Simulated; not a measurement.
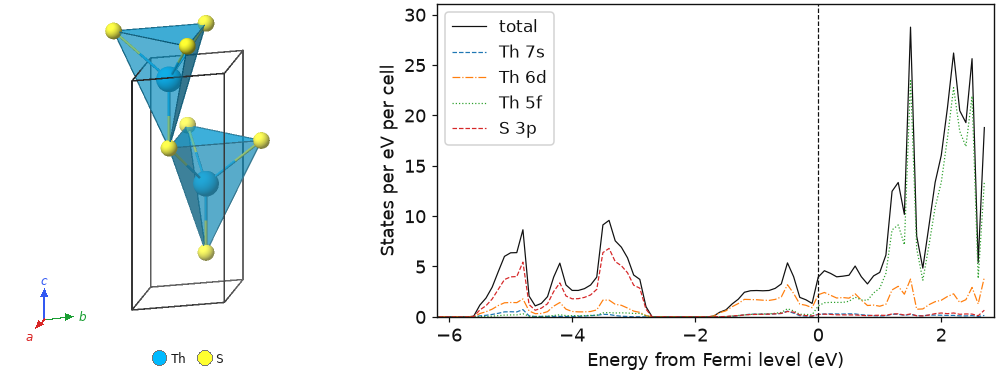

Density of states, beside the structure. Energies are counted from the Fermi level. The partial curves are projected on Löwdin-orthogonalised atomic shells.

Calculation on ThS, space group P6_3mc (No. 186), 4 atoms in the cell, wurtzite type; a = 3.72 Å, b = 3.72 Å, c = 8.97 Å, α = 90.00°, β = 90.00°, γ = 120.00°.

Method: DFT LDA, scalar-relativistic, plane waves, PAW, no spin polarisation, 10×10×4 k mesh, 420 eV cutoff, Gaussian smearing of 0.05 eV.

> What is the density of states at the Fermi level?

It is a metal. The density of states at the Fermi level isn't well fixed here: it changes fast, and within 0.3 eV it runs from 1.3 to 4.6 per eV and cell.

The structure was built from a prototype or by substitution, so it need not be a known phase. Spin-orbit coupling is left out, which matters for Th.

Run time: the LDA single point behind this (4 atoms in its input) took 31 s on 4 threads of Arm Neoverse N1, with a peak memory of 0.57 GiB. The host was shared, and the program was a development build.
